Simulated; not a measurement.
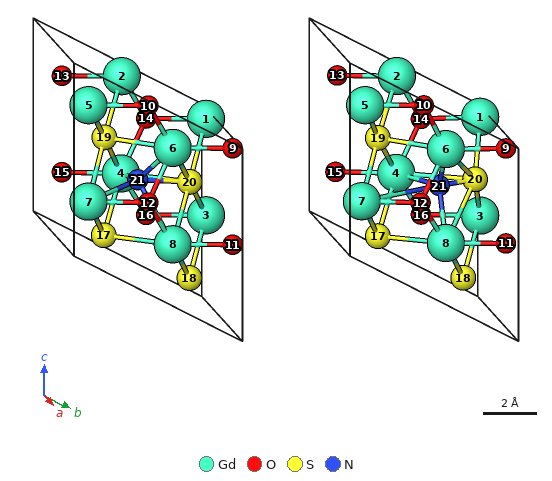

Two geometries of a defect cell of composition Gd$_{8}$S$_{4}$NO$_{8}$, drawn at one scale. One is the start of a relaxation, the other its converged end. Style: ball-and-stick. Shown: the cell of the calculation (origin shifted), slightly off an axis.

Computed with an electronic-structure code, DFT PBEsol, scalar-relativistic, plane waves, PAW. (plane-wave cutoff 420 eV; k-point mesh 2 × 2 × 2; occupations gaussian; smearing width 0.02 eV; collinear spin; atoms relaxed in a fixed cell; force threshold 0.03 eV/Å; at most 40 steps)

**Which one is relaxed?**

The right one is the relaxed one. Atoms near the defect were shaken at random by about 0.05 Å in each direction, so part of the fall in energy undoes that. After 10 geometry steps the energy has fallen by 2.372 eV per cell of the calculation. The largest force component goes from 3.8 to 0.016 eV/Å. The atom that moves furthest is N21 (1.00 Å roughly along [1 3 1]). By element the largest moves are N 1.00 Å, S 0.48 Å, O 0.22 Å, Gd 0.13 Å. The cell stays as it was. Some distances before and after: S19–N21 2.145 → 3.053 Å, Gd7–N21 2.891 → 3.693 Å, Gd8–N21 2.904 → 2.393 Å, S20–N21 2.092 → 1.630 Å. Bond angles that change, for instance: Gd8–N21–S20 67.5° → 104.6°, Gd6–N21–S20 75.4° → 104.6°, Gd4–N21–Gd6 140.7° → 121.9°. Cost: 41 s on 8 threads of AMD EPYC 9R45 96-Core Processor (Zen 5), with other jobs on the host, peak memory 2.3 GiB.

Limits of the set-up: the k-point mesh is coarse for a cell with partly filled bands; the periodic images lie only 6.6 Å apart, so the values are limited by the cell's size.
